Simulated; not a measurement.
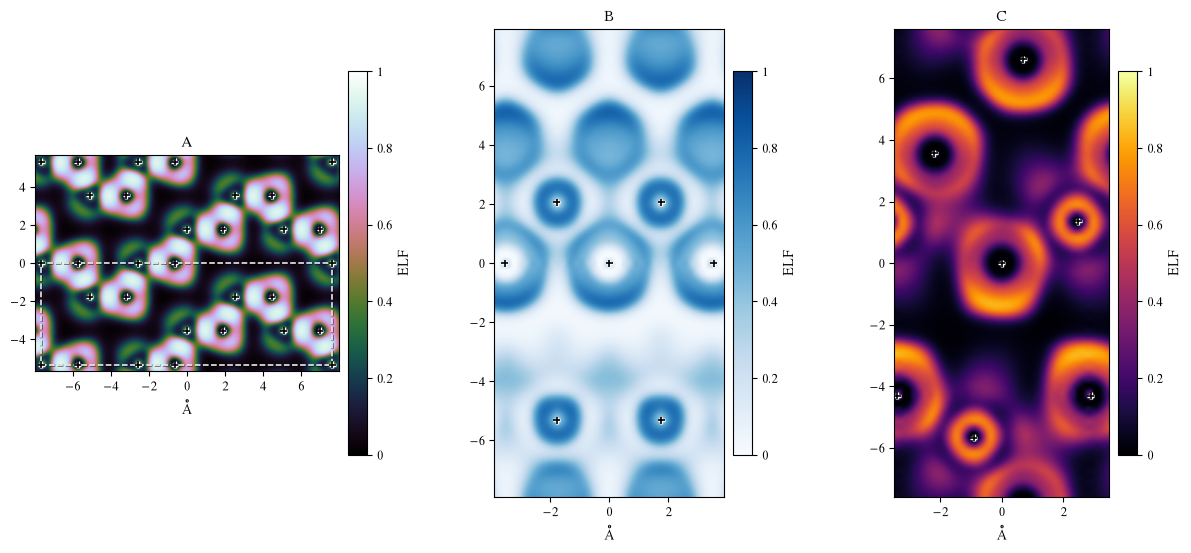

The ELF of 3 systems, each on a plane through atoms (crosses mark nuclei in the plane).

Computed with an electronic-structure code, DFT, PBE, plane-wave PAW, default files, scalar-relativistic.

System 1: Te$_{2}$W, the (100) plane of the conventional cell. Space group Pmn2₁.

```
Te W
1.0
     3.49600    0.00000    0.00000
     0.00000    6.28200    0.00000
     0.00000    0.00000   14.49210
Te W
8 4
Direct
  0.50000 0.69711 0.90606
  0.00000 0.30289 0.40606
  0.00000 0.65145 0.65221
  0.50000 0.34855 0.15221
  0.50000 0.15725 0.60859
  0.00000 0.84275 0.10859
  0.00000 0.19040 0.86258
  0.50000 0.80960 0.36258
  0.00000 0.44772 0.01484
  0.50000 0.55228 0.51484
  0.50000 0.09217 0.99992
  0.00000 0.90783 0.49992
```

System 2: SiC, the (110) plane of the conventional cell. Space group P6₃mc.

```
Si C
1.0
     3.07780    0.00000    0.00000
    -1.53890    2.66750    0.00000
     0.00000    0.00000   15.27312
Si C
6 6
Direct
  0.33332 0.66668 0.35787
  0.66665 0.33332 0.85787
  0.99987 0.99976 0.02466
  0.00011 0.00024 0.52466
  0.66654 0.33312 0.19139
  0.33343 0.66688 0.69139
  0.99981 0.99965 0.14966
  0.00016 0.00035 0.64966
  0.33337 0.66677 0.48253
  0.66660 0.33323 0.98253
  0.66659 0.33321 0.31603
  0.33338 0.66679 0.81603
```

System 3: Te$_{2}$Mo, the (101̄) plane of the conventional cell. Space group P2₁/m; computed without spin polarisation.

Which map belongs to which system?

Panel A is system 2, SiC: the plane holds Si and C. Si–C (1.89 Å): the ELF peaks at about 0.95 between the atoms; localised, covalent bonding. Panel B is system 3, Te$_{2}$Mo: the plane holds Te and Mo. Te–Mo (2.71 Å): the ELF is about 0.50 at the midpoint. Panel C is system 1, Te$_{2}$W: the plane holds Te and W. Te–W (2.83 Å): the ELF peaks at about 0.75 between the atoms.

Timing: 3 timed runs behind this (inputs of 12 atoms) needed 34 s to 3 min of wall time each, on 4 threads of Intel Xeon Platinum 8375C (Ice Lake). Launch command: `dft run input.yaml --threads 4 --pin off --max-ram 8192MiB --backend cpu --events-out ev --progress --plain --runs-dir out`. The hosts were shared with other jobs. The program was a development build.
